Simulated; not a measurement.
## Transmission past a defect: Al wire along [111], 6 atoms a period, Mn in place of one Al

What does the defect do to the conductance?

Main program and level: unnamed code; DFT PBE, plane waves, PAW; relaxation of a wire's period, in the first sound run; inputs show where later runs differ.

## Step 1: Starting point

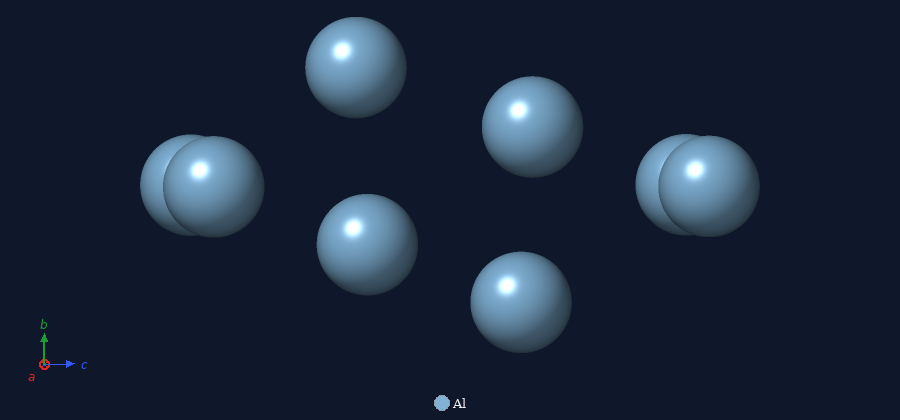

The starting structure, seen from the side, with the c axis across the page (aluminium light blue). Some periodic images of atoms are drawn too.

The cell holds 6 atoms: 6 Al. Cell: a = 9.657 Å, b = 10.099 Å, c = 6.997 Å, α = 90.0°, β = 90.0°, γ = 90.0°. Vacuum lies along a and b. The structure's axis is c.

## Step 2: The relaxed wire

Band widths follow the bond lengths, so the wire is relaxed first. The atoms and the third cell vector are free; the box across stays fixed as vacuum. A Fermi-Dirac smearing is set since the result may be a metal. The pressure printed is a third of the stress's trace over the whole box, vacuum included; only the stress along the axis is relaxed.

File input.yaml:

```yaml
crystal:
  lattice:
    - [9.657, 0.0, 0.0]
    - [0.0, 10.099, 0.0]
    - [0.0, 0.0, 6.9974852626]
  atoms:
    - { symbol: Al, position: [0.352076214, 0.499982483, 0.0] }
    - { symbol: Al, position: [0.6478939, 0.499982483, 0.0] }
    - { symbol: Al, position: [0.499985057, 0.41832474, 0.333333333] }
    - { symbol: Al, position: [0.6478939, 0.663297969, 0.333333333] }
    - { symbol: Al, position: [0.499985057, 0.581640226, 0.666666667] }
    - { symbol: Al, position: [0.6478939, 0.336666997, 0.666666667] }
kpoints:
  mp_grid: { grid: [1, 1, 12] }
scf:
  occupations: { method: fermi_dirac, width: 0.05 }
hamiltonian:
  xc: pbe
relax:
  cell: { fix: [a, b, alpha, beta, gamma] }
  max_steps: 60
```

Run with:

```console
dft run input.yaml --threads 4 --pin off --max-ram 16384MiB --backend cpu --events-out ev --progress --plain --runs-dir out
```

Numbers of over 12 decimals in the logs are rounded to 6 here.

Output:

```text
Engine: dft, aarch64-unknown-linux-gnu
Pseudopotentials: kind: paw
Pseudopotential: Al, paw, valence charge 3, recommended cutoff 420 eV (normal), Al.paw
Functional definition: PBE
  parameter kappa = 0.804
  parameter beta = 0.066725
  exchange = pbe_x(kappa = kappa, mu = beta*pi^2/3)
  correlation = pbe_c(beta = beta)
Crystal: 6 atoms, lattice volume = 682.437 Å³
Basis set: ecut = 420 eV, 13355 PW (Γ), exchange–correlation on 144×144×96 points (8 copies of the dense FFT grid, shifted against one another)
Bands: 15, of which v1, the nominal top of the filled ones, is band 9 counted from 1 (8 counted from 0)
Symmetry: 2 space group operations
Space group: P2 (ITA 3), of the structure as read, at distance tolerance 8.8e-5 Å
k-points: 7 of 12
Non-local potential: Al, projectors of the file, l = 0: 2, l = 1: 2, l = 2: 1
PAW form: soft (Blöchl's): semilocal exchange-correlation on the pseudo side does not see the compensation charge
PAW one-centre angular grid: Al, 110 points (default); XC on 64 Gauss nodes
Initial density: superposition of atomic densities (neutral atoms: chi_scale 0, normalization atom), corrected by the library's trained network
Initial wavefunctions: pseudopotential atomic-orbital guess
Functional: x = pbe(κ = 0.804, μ = 0.219515), c = pbe(β = 0.066725)
SCF iter   1: F=—  HF=-3217.059343 eV  |F-HF|=—  |Δ(HF+E_count)|=         —  Δρ=1.73e-3  dr2=6.02e-2  ethr=1.77e-3  ⟨swp⟩=8.9  Hψ=827  notcnv=0
preconditioner: auto → LDOS  [metal: Δε(μ)=0.023 eV  Ē_g=4.260 eV  σ=0.050 eV  W_gap=0.12  n_scr=38 (ndim 8)  ℏωp=6.0 eV  f_vac=0.466  D(μ)=6.05/eV (n_scr^D=20)  β→1.0]
SCF iter   2: F=—  HF=-3217.048174 eV  |F-HF|=—  |Δ(HF+E_count)|=   1.12e-2  Δρ=8.00e-4  dr2=8.59e-3  ethr=3.35e-4  ⟨swp⟩=2.9  Hψ=251  notcnv=0
SCF iter   3: F=—  HF=-3217.050005 eV  |F-HF|=—  |Δ(HF+E_count)|=   1.83e-3  Δρ=2.14e-4  dr2=1.01e-3  ethr=4.77e-5  ⟨swp⟩=2.0  Hψ=202  notcnv=0
SCF iter   4: F=—  HF=-3217.050096 eV  |F-HF|=—  |Δ(HF+E_count)|=   9.18e-5  Δρ=6.28e-5  dr2=1.06e-4  ethr=5.59e-6  ⟨swp⟩=2.3  Hψ=170  notcnv=0
SCF iter   5: F=—  HF=-3217.050098 eV  |F-HF|=—  |Δ(HF+E_count)|=   1.22e-6  Δρ=2.03e-5  dr2=8.72e-6  ethr=5.89e-7  ⟨swp⟩=2.3  Hψ=166  notcnv=0
SCF iter   6: F=—  HF=-3217.050213 eV  |F-HF|=—  |Δ(HF+E_count)|=   1.16e-4  Δρ=7.43e-6  dr2=1.49e-6  ethr=4.84e-8  ⟨swp⟩=2.1  Hψ=158  notcnv=0
SCF iter   7: F=—  HF=-3217.050213 eV  |F-HF|=—  |Δ(HF+E_count)|=   6.76e-8  Δρ=2.11e-6  dr2=1.07e-7  ethr=8.26e-9  ⟨swp⟩=2.7  Hψ=171  notcnv=0
SCF iter   8: F=-3217.050213 eV  HF=-3217.050213 eV  |F-HF|=1.80e-10  |Δ(HF+E_count)|=   2.31e-9  Δρ=5.80e-7  dr2=6.91e-9  ethr=5.56e-10  ⟨swp⟩=4.1  Hψ=333  notcnv=0
SCF 1 converged in 8 iterations: F = -3217.050213 eV  dr2 = 6.91e-9
  greatest PAW one-centre occupation: 0.540 electrons in one spin orbital (limit 2), on the Al atom at site 0 (counted from 0), in its partial waves of l = 0
relax step   1: F+E_penalty+E_count = -3217.05021347 eV  Δ(F+E_penalty+E_count) = +0.000e0 eV  max|allowed force component| = 3.920e-1 eV/Å  Δτ_max = 0.0000 Å  P = -1.105 GPa  Ω = 682.437 Å³  fix = [a, b, alpha, beta, gamma]  reactions: a -0.519, b -0.512 GPa; alpha +0.004 GPa/rad  (8 SCF iters, dr2 threshold 1.00e-7 eV, accepted)
Crystal: 6 atoms, lattice volume = 649.795 Å³
Basis set: ecut = 420 eV, 12695 PW (Γ), exchange–correlation on 144×144×96 points (8 copies of the dense FFT grid, shifted against one another)
Initial density: handed on by an earlier stage of this run
Initial wavefunctions: those handed on with the density
iter 1 solved again at ethr=3.87e-4 eV; its pass at ethr=3.10e-3 eV (dr2=6.97e-2 eV) is discarded
SCF iter   1: F=—  HF=-3217.568890 eV  |F-HF|=—  |Δ(HF+E_count)|=         —  Δρ=2.02e-3  dr2=7.39e-2  ethr=3.87e-4  ⟨swp⟩=1.3  Hψ=912  notcnv=0
preconditioner: auto → LDOS  [metal: Δε(μ)=0.070 eV  Ē_g=4.497 eV  σ=0.050 eV  W_gap=0.33  n_scr=38 (ndim 8)  ℏωp=6.2 eV  f_vac=0.474  D(μ)=5.04/eV (n_scr^D=18)  β→1.0]
SCF iter   2: F=—  HF=-3217.545651 eV  |F-HF|=—  |Δ(HF+E_count)|=   2.32e-2  Δρ=1.04e-3  dr2=1.46e-2  ethr=3.87e-4  ⟨swp⟩=2.6  Hψ=216  notcnv=0
SCF iter   3: F=—  HF=-3217.545973 eV  |F-HF|=—  |Δ(HF+E_count)|=   3.22e-4  Δρ=1.71e-4  dr2=5.32e-4  ethr=8.11e-5  ⟨swp⟩=2.1  Hψ=207  notcnv=0
SCF iter   4: F=—  HF=-3217.546144 eV  |F-HF|=—  |Δ(HF+E_count)|=   1.71e-4  Δρ=4.76e-5  dr2=4.77e-5  ethr=2.96e-6  ⟨swp⟩=2.4  Hψ=168  notcnv=0
SCF iter   5: F=—  HF=-3217.546149 eV  |F-HF|=—  |Δ(HF+E_count)|=   4.94e-6  Δρ=1.92e-5  dr2=8.06e-6  ethr=2.65e-7  ⟨swp⟩=2.3  Hψ=172  notcnv=0
SCF iter   6: F=-3217.546149 eV  HF=-3217.546149 eV  |F-HF|=1.25e-7  |Δ(HF+E_count)|=   1.55e-7  Δρ=5.02e-6  dr2=2.85e-7  ethr=3.33e-9  ⟨swp⟩=4.0  Hψ=465  notcnv=0
SCF 2 converged in 6 iterations: F = -3217.546149 eV  dr2 = 2.85e-7
  greatest PAW one-centre occupation: 0.532 electrons in one spin orbital (limit 2), on the Al atom at site 0 (counted from 0), in its partial waves of l = 0
relax step   2: F+E_penalty+E_count = -3217.54614903 eV  Δ(F+E_penalty+E_count) = -4.959e-1 eV  max|allowed force component| = 1.402e-1 eV/Å  Δτ_max = 0.0483 Å  P = -0.842 GPa  Ω = 649.795 Å³  energy of the carried Pulay correction = +1.440e-3 eV  fix = [a, b, alpha, beta, gamma]  reactions: a -0.230, b -0.217 GPa; alpha +0.015 GPa/rad  (6 SCF iters, dr2 threshold 6.00e-7 eV, accepted)
Crystal: 6 atoms, lattice volume = 615.873 Å³
Basis set: ecut = 420 eV, 12049 PW (Γ), exchange–correlation on 144×144×96 points (8 copies of the dense FFT grid, shifted against one another)
iter 1 solved again at ethr=6.03e-4 eV; its pass at ethr=3.10e-3 eV (dr2=1.08e-1 eV) is discarded
SCF iter   1: F=—  HF=-3217.968302 eV  |F-HF|=—  |Δ(HF+E_count)|=         —  Δρ=2.39e-3  dr2=1.11e-1  ethr=6.03e-4  ⟨swp⟩=1.0  Hψ=903  notcnv=0
preconditioner: auto → LDOS  [metal: Δε(μ)=0.060 eV  Ē_g=4.654 eV  σ=0.050 eV  W_gap=0.29  n_scr=38 (ndim 8)  ℏωp=6.3 eV  f_vac=0.468  D(μ)=3.83/eV (n_scr^D=10)  β→1.0]
SCF iter   2: F=—  HF=-3217.939316 eV  |F-HF|=—  |Δ(HF+E_count)|=   2.90e-2  Δρ=1.12e-3  dr2=1.81e-2  ethr=6.03e-4  ⟨swp⟩=2.6  Hψ=202  notcnv=0
SCF iter   3: F=—  HF=-3217.939288 eV  |F-HF|=—  |Δ(HF+E_count)|=   2.81e-5  Δρ=2.15e-4  dr2=9.97e-4  ethr=1.00e-4  ⟨swp⟩=2.0  Hψ=201  notcnv=0
SCF iter   4: F=—  HF=-3217.939314 eV  |F-HF|=—  |Δ(HF+E_count)|=   2.65e-5  Δρ=6.62e-5  dr2=9.27e-5  ethr=5.54e-6  ⟨swp⟩=2.1  Hψ=165  notcnv=0
SCF iter   5: F=—  HF=-3217.939327 eV  |F-HF|=—  |Δ(HF+E_count)|=   1.23e-5  Δρ=2.17e-5  dr2=7.37e-6  ethr=5.15e-7  ⟨swp⟩=2.6  Hψ=159  notcnv=0
[...]
relax step  18: F+E_penalty+E_count = -3219.47992311 eV  Δ(F+E_penalty+E_count) = -2.718e-2 eV  max|allowed force component| = 1.295e-1 eV/Å  Δτ_max = 0.1461 Å  P = -0.218 GPa  Ω = 476.280 Å³  energy of the carried Pulay correction = +1.046e-2 eV  fix = [a, b, alpha, beta, gamma]  reactions: a -0.387, b -0.313 GPa; alpha -0.020 GPa/rad  (7 SCF iters, dr2 threshold 6.00e-7 eV, accepted)
relax step  19: F+E_penalty+E_count = -3219.49912676 eV  Δ(F+E_penalty+E_count) = -1.920e-2 eV  max|allowed force component| = 1.260e-1 eV/Å  Δτ_max = 0.1340 Å  P = -0.178 GPa  Ω = 482.997 Å³  energy of the carried Pulay correction = +1.007e-2 eV  fix = [a, b, alpha, beta, gamma]  reactions: a -0.463, b -0.136 GPa; alpha +0.018 GPa/rad  (7 SCF iters, dr2 threshold 6.00e-7 eV, accepted)
relax step  20: F+E_penalty+E_count = -3219.49703450 eV  Δ(F+E_penalty+E_count) = +2.092e-3 eV  max|allowed force component| = 7.136e-2 eV/Å  Δτ_max = 0.0869 Å  P = -0.287 GPa  Ω = 489.405 Å³  energy of the carried Pulay correction = +9.689e-3 eV  fix = [a, b, alpha, beta, gamma]  (6 SCF iters, dr2 threshold 6.00e-7 eV, rejected (line search))
relax step  21: F+E_penalty+E_count = -3219.50302984 eV  Δ(F+E_penalty+E_count) = -3.903e-3 eV  max|allowed force component| = 5.091e-2 eV/Å  Δτ_max = 0.0422 Å  P = -0.236 GPa  Ω = 485.225 Å³  energy of the carried Pulay correction = +9.934e-3 eV  fix = [a, b, alpha, beta, gamma]  reactions: a -0.512, b -0.163 GPa; alpha -0.018 GPa/rad  (9 SCF iters, accepted)
relax step  22: F+E_penalty+E_count = -3219.50364669 eV  Δ(F+E_penalty+E_count) = -6.168e-4 eV  max|allowed force component| = 6.330e-2 eV/Å  Δτ_max = 0.0502 Å  P = -0.185 GPa  Ω = 485.217 Å³  energy of the carried Pulay correction = +9.934e-3 eV  fix = [a, b, alpha, beta, gamma]  reactions: a -0.394, b -0.146 GPa; alpha +0.001 GPa/rad  (6 SCF iters, dr2 threshold 1.62e-7 eV, accepted)
relax step  23: F+E_penalty+E_count = -3219.50395345 eV  Δ(F+E_penalty+E_count) = -3.068e-4 eV  max|allowed force component| = 2.469e-2 eV/Å  Δτ_max = 0.0148 Å  P = -0.200 GPa  Ω = 484.947 Å³  energy of the carried Pulay correction = +9.950e-3 eV  fix = [a, b, alpha, beta, gamma]  reactions: a -0.489, b -0.110 GPa; alpha -0.008 GPa/rad  (5 SCF iters, dr2 threshold 2.50e-7 eV, accepted)
relax step  24: F+E_penalty+E_count = -3219.50419389 eV  Δ(F+E_penalty+E_count) = -2.404e-4 eV  max|allowed force component| = 2.359e-3 eV/Å  Δτ_max = 0.0061 Å  P = -0.199 GPa  Ω = 485.065 Å³  energy of the carried Pulay correction = +9.943e-3 eV  fix = [a, b, alpha, beta, gamma]  reactions: a -0.456, b -0.136 GPa; alpha -0.007 GPa/rad  (5 SCF iters, dr2 threshold 3.81e-8 eV, accepted)
Basis set: ecut = 420 eV, 9497 PW (Γ), exchange–correlation on 144×144×72 points (8 copies of the dense FFT grid, shifted against one another)
Initial wavefunctions: pseudopotential atomic-orbital guess (no wavefunctions were taken with the density)
iter 1 solved again at ethr=1.28e-6 eV; its pass at ethr=3.10e-3 eV (dr2=2.30e-4 eV) is discarded
SCF iter   1: F=—  HF=-3219.502124 eV  |F-HF|=—  |Δ(HF+E_count)|=         —  Δρ=2.53e-5  dr2=3.00e-7  ethr=1.28e-6  ⟨swp⟩=3.1  Hψ=1137  notcnv=0
eigensolver tolerance schedule: the retry pair's looser diagonalisation over-reported the residual by 766.70 of it (diagonalisation noise at 0.46 of the residual, at the tolerance the schedule requests for it); recorded, not acted on — ethr = c·dr2/N_el stays at c = 1.0e-1
preconditioner: auto → LDOS  [metal: Δε(μ)=0.083 eV  Ē_g=5.069 eV  σ=0.050 eV  W_gap=0.37  n_scr=38 (ndim 8)  ℏωp=7.2 eV  f_vac=0.436  D(μ)=2.15/eV (n_scr^D=4)  β→1.0]
SCF iter   2: F=—  HF=-3219.502294 eV  |F-HF|=—  |Δ(HF+E_count)|=   1.70e-4  Δρ=2.07e-6  dr2=7.03e-8  ethr=1.66e-9  ⟨swp⟩=3.0  Hψ=221  notcnv=0
SCF iter   3: F=—  HF=-3219.502294 eV  |F-HF|=—  |Δ(HF+E_count)|=  6.50e-10  Δρ=1.19e-6  dr2=3.02e-8  ethr=3.91e-10  ⟨swp⟩=2.1  Hψ=156  notcnv=0
SCF iter   4: F=—  HF=-3219.502294 eV  |F-HF|=—  |Δ(HF+E_count)|=   3.59e-9  Δρ=3.29e-7  dr2=1.66e-9  ethr=1.68e-10  ⟨swp⟩=1.7  Hψ=131  notcnv=0
SCF iter   5: F=—  HF=-3219.502294 eV  |F-HF|=—  |Δ(HF+E_count)|=  1.29e-10  Δρ=1.11e-7  dr2=2.98e-10  ethr=9.21e-12  ⟨swp⟩=2.1  Hψ=168  notcnv=0
SCF iter   6: F=-3219.502294 eV  HF=-3219.502294 eV  |F-HF|=1.36e-12  |Δ(HF+E_count)|=  3.05e-11  Δρ=2.57e-8  dr2=8.09e-12  ethr=1.00e-12  ⟨swp⟩=4.9  Hψ=361  notcnv=0
SCF 25 converged in 6 iterations: F = -3219.502294 eV  dr2 = 8.09e-12
relax step  25: F+E_penalty+E_count = -3219.50229374 eV  Δ(F+E_penalty+E_count) = +1.900e-3 eV  max|allowed force component| = 2.488e-3 eV/Å  Δτ_max = 0.0000 Å  P = -0.205 GPa  Ω = 485.065 Å³  fix = [a, b, alpha, beta, gamma]  reactions: a -0.461, b -0.141 GPa; alpha -0.007 GPa/rad  stress off target by 1.36e-2 GPa on what of the cell is left free  SCF on the basis re-selected at this cell (its energy is not comparable with the rows above)  (6 SCF iters)
basis re-selected at this cell: Δ(F+E_penalty+E_count) = +1.900e-3 eV, ΔP = -0.006 GPa vs the last step (what re-selecting the basis moved, of the pressure what is left beyond the Pulay correction that the steps carried, after the strain that the cell walked since its last selection, with what the two solves' SCF thresholds leave and, on support functions, any second-order correction that the steps lacked; it is no measure of the basis error at this ecutwfc). The dense FFT grid was sized anew with the basis: this SCF ran on 72×72×36 points, the steps before it on 72×72×48, so part of this shift can come from that change (see relax.cell in the input reference). [rest of the remark cut]
SCF converged after 6 iterations
Free energy (F): -3219.502294 eV
Harris-Foulkes:  -3219.502294 eV  (|F-HF|=1.36e-12)
Internal energy: -3219.483296 eV  (E = F + TS)
E sigma→0 (E₀):  -3219.492795 eV
Entropy (-TS):   -0.018997 eV (-3.166 meV/atom)
Fermi energy:    -2.069914 eV
--- Per-component energies (eV) ---
  E_band       = -91.347092
  E_kinetic    = 118.260901
  E_local      = -726.776996  (includes V_loc(G=0)·N_el)
  E_nonlocal   = 66.621629
  E_hartree    = 314.992443
  E_xc         = -226.351448
  E_vxc        = -157.206307  (∫ρ·V_xc dr)
  E_paw        = -2804.171074  (= ΣΔE_a)
  E_vpaw       = -22.231164  (= ΣTr[D̂ρ^β])
  E_aug_tail   = -0.000012  (compensation charges beyond the density's cutoff)
  E_ewald      = 37.941261
  E_smearing   = -0.018997  (= −TS)
  E_closure    = 0.000000  (closes the sum)
  Σ components = -3219.502294   (vs F -3219.502294, Δ=0.00e0)
--- Forces (eV/Å), atoms counted from 1 ---
  atom   1  Al    -0.00095254     0.00000000     0.00000000
  atom   2  Al     0.00109215    -0.00000000     0.00000000
  atom   3  Al    -0.00031673    -0.00248800     0.00001918
  atom   4  Al     0.00024652    -0.00046380     0.00171091
  atom   5  Al    -0.00031673     0.00248800    -0.00001918
  atom   6  Al     0.00024652     0.00046380    -0.00171091
  max |Σ_I F_I| component: 8.11e-7 eV/Å
--- Stress (GPa, compression-positive) ---
       -0.460688       0.000000      -0.000000
        0.000000      -0.141114       0.007261
       -0.000000       0.007261      -0.013648
  P = ⅓ Tr σ = -0.2052 GPa (-2.052 kbar)
--- Relaxed structure (24 steps of the walk, 21 accepted, 1 SCFs on fresh bases) ---
  F+E_penalty+E_count = -3219.50229374 eV   max|allowed force component| = 2.488e-3 eV/Å   (the final SCF, on the basis selected at the relaxed cell)
  cell:  # Å, volume = 485.0651 Å³
    - [9.657, 0.0, 0.0]
    - [0.0, 10.099, 0]
    - [0.0, 0, 4.973698]
  atoms:
    - { symbol: Al, position: [0.349823, 0.499982, -2.943892056097088e-19] }
    - { symbol: Al, position: [0.748744, 0.499982, -2.943892056097088e-19] }
    - { symbol: Al, position: [0.549378, 0.384891, 0.308772] }
    - { symbol: Al, position: [0.549202, 0.665821, 0.190078] }
    - { symbol: Al, position: [0.549378, 0.615074, 0.691228] }
    - { symbol: Al, position: [0.549202, 0.334144, 0.809922] }
```

The job ended after 51 s (4 threads of Arm Neoverse V1, shared host; peak memory 0.7 GiB).

The steps of the relaxation (22 of 25):

| step | energy less that of the first step (eV) | largest force component (eV/Å) | pressure (GPa) | volume (Å³) |
| --- | --- | --- | --- | --- |
| 1 | 0.0000 | 0.3920 | -1.10 | 682.44 |
| 2 | -0.4959 | 0.1402 | -0.84 | 649.79 |
| 3 | -0.8891 | 0.1262 | -0.60 | 615.87 |
| 4 | -1.0578 | 0.3098 | 0.08 | 582.38 |
| 6 | -1.1079 | 0.0670 | -0.15 | 576.56 |
| 7 | -1.1430 | 0.1130 | -0.16 | 561.56 |
| 8 | -1.1984 | 0.1589 | -0.16 | 542.51 |
| 9 | -1.3022 | 0.3649 | -0.34 | 521.93 |
| 10 | -1.4376 | 0.6034 | -0.52 | 500.75 |
| 11 | -1.6761 | 0.6314 | -0.50 | 482.23 |
| 12 | -1.9042 | 0.7643 | -0.47 | 468.24 |
| 14 | -2.2808 | 0.5002 | -0.03 | 465.55 |
| 15 | -2.1771 | 1.4599 | 0.10 | 483.56 |
| 16 | -2.3568 | 0.3089 | -0.13 | 469.39 |
| 17 | -2.4025 | 0.1896 | -0.13 | 471.50 |
| 18 | -2.4297 | 0.1295 | -0.22 | 476.28 |
| 19 | -2.4489 | 0.1260 | -0.18 | 483.00 |
| 20 | -2.4468 | 0.0714 | -0.29 | 489.40 |
| 22 | -2.4534 | 0.0633 | -0.19 | 485.22 |
| 23 | -2.4537 | 0.0247 | -0.20 | 484.95 |
| 24 | -2.4540 | 0.0024 | -0.20 | 485.07 |
| 25* | -2.4521 | 0.0025 | -0.21 | 485.07 |

Relaxation steps marked * repeat the geometry before them on a plane-wave basis chosen anew for their cell, so energy and pressure can jump there. Other such steps can lie between the rows shown. Relaxation steps 5, 15, 20 were tried and not accepted.

The run keeps the 2 symmetry operations that it works with, so distortions that break them were not tested.

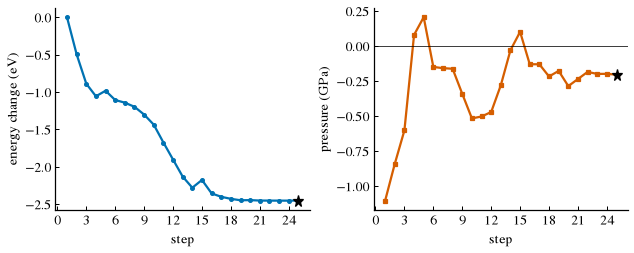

Energy and pressure along the relaxation. Stars mark steps on a basis chosen anew.

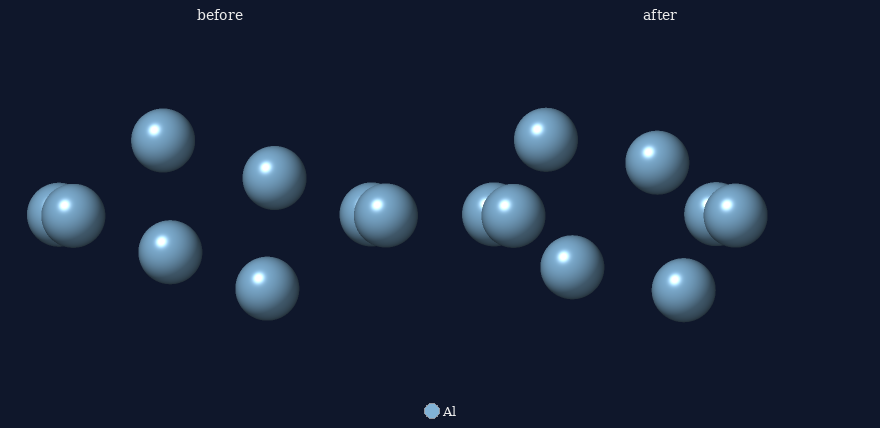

Before and after, at one scale.

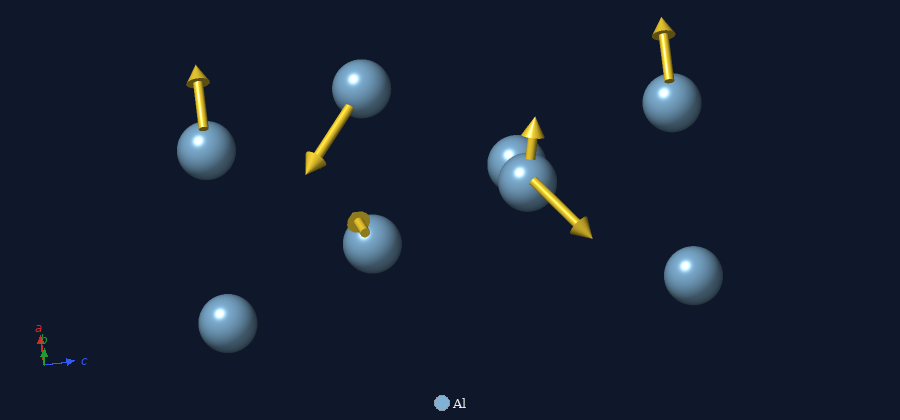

Displacements in the relaxation, exaggerated, measured against the changing cell; the longest in the cell stands for 1.19 Å. Some periodic images of atoms are drawn too.

| cell as run | before | after | change |
| --- | --- | --- | --- |
| c (Å) | 6.997 | 4.974 | -28.9 % |

The atoms that moved most (Å, along periodic axes as changes of fractional coordinates times the final cell, across vacuum about the mean position):

```
atom      dx      dy      dz  length
 Al4  -0.953   0.025  -0.713   1.190
 Al6  -0.953  -0.025   0.713   1.190
 Al2   0.974   0.000   0.000   0.974
 Al5   0.477   0.338   0.122   0.597
 Al3   0.477  -0.338  -0.122   0.597
 Al1  -0.022   0.000   0.000   0.022
```

The relaxed structure:

```xyz
6
Lattice="9.6570 0.0000 0.0000 0.0000 10.0990 0.0000 0.0000 0.0000 4.9737" Properties=species:S:1:pos:R:3
Al    3.3782    5.0493    0.0000
Al    7.2306    5.0493    0.0000
Al    5.3053    3.8870    1.5357
Al    5.3036    6.7241    0.9454
Al    5.3053    6.2116    3.4380
Al    5.3036    3.3745    4.0283
```

This step gave:

- energy at zero smearing: -3219.4928 eV
- cell length along the wire: 4.974 Å

The cell's length comes to 4.974 Å with spin left out. That is -29 % against the start, more than a small adjustment. 2 contacts a cell pass between under 1.1 and over 1.27 times the sum of covalent radii, so the wire has rearranged from the shape that names it.

[end of part 1 of 4]

[Logs are printed without paths, hosts, clocks, repeated set-up lines and the standing remarks that a program may print on its own settings, such as how far it seeks lower states.]

[Hosts, paths, dates, database ids (printed as entryN), source tags and the programs' standing remarks are cut or masked in the printed files.]
